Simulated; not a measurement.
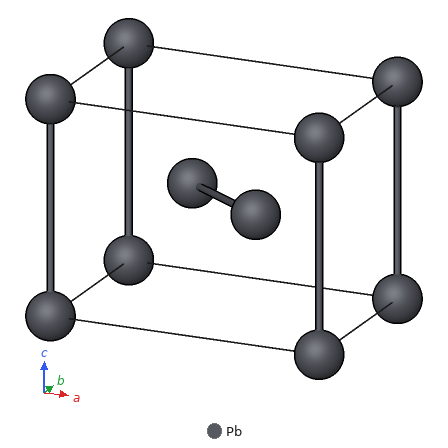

System: Pb, space group P6/mmm (No. 191). The picture shows the conventional cell.

Structure:
```
CELL_PARAMETERS angstrom
5.64231 0.00000 0.00000
-2.82116 4.88639 0.00000
0.00000 0.00000 3.40504
ATOMIC_POSITIONS crystal
Pb 0.00000 0.00000 0.00000
Pb 0.33333 0.66667 0.50000
Pb 0.66667 0.33333 0.50000
```

Calculation: plane-wave DFT, scalar-relativistic PAW made under PBE with cores redone for the functional, no dispersion; the given relaxed cell is scaled uniformly, energy at zero smearing counts from the unscaled cell, pressure at the given Fermi-Dirac smearing is positive in compression. Level: r2SCAN, no spin polarisation.

| setting | value |
| --- | --- |
| wave cutoff | 500 eV |
| smearing width | 0.1 eV |
| k mesh | 7×7×10 |

V(given) is 31.29 Å³/atom.

Predict the energy change per atom and pressure against V/V(given). The V/V(given) takes the values 0.88, 0.92, 0.96, 1.00, 1.04, 1.08, 1.12.

A third-order Birch–Murnaghan fit gives V0 = 31.30 Å³/atom, B0 = 43.2 GPa and B′ = 4.8. The energy change per atom is 78.03 meV at V/V(given) 0.88 and 48.68 meV at 1.12; the lowest computed point is at V/V(given) 1.00 (0.00 meV), and no other minimum shows. The pressure falls from 7.55 GPa at V/V(given) 0.88 to −3.69 GPa at 1.12, and changes sign near 1.00.

```
V/V(given)  energy change per atom (meV)  pressure (GPa)
      0.88                         78.03            7.55
      0.92                         31.88            4.45
      0.96                          7.37            1.99
      1.00                          0.00            0.05
      1.04                          6.21           -1.49
      1.08                         23.18           -2.72
      1.12                         48.68           -3.69
```

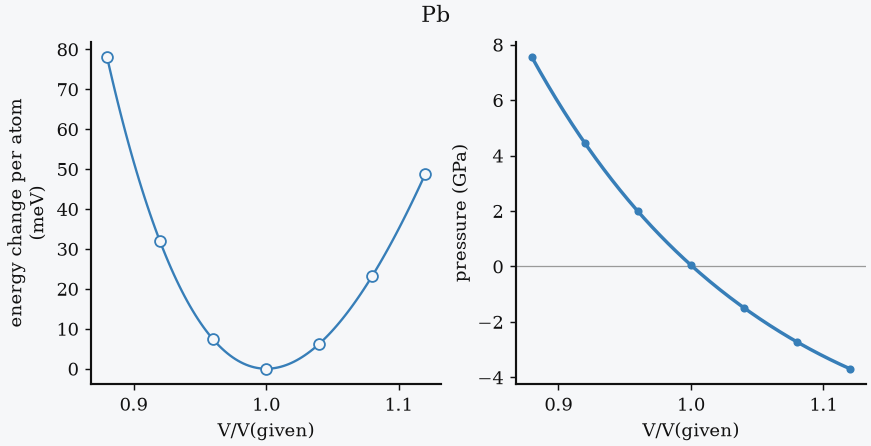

Run times: 7 timed runs behind this (r2SCAN equation of state; inputs of 3 atoms) took 17 to 36 s of wall time each (median 28 s), on one thread of Intel Xeon Platinum 8259CL (Skylake/Cascade Lake). Launch command: `dft run input.yaml --threads 1 --pin off --max-ram 3584MiB --backend cpu --events-out ev --progress --plain --runs-dir out`. The hosts were shared, and the program was a development build.
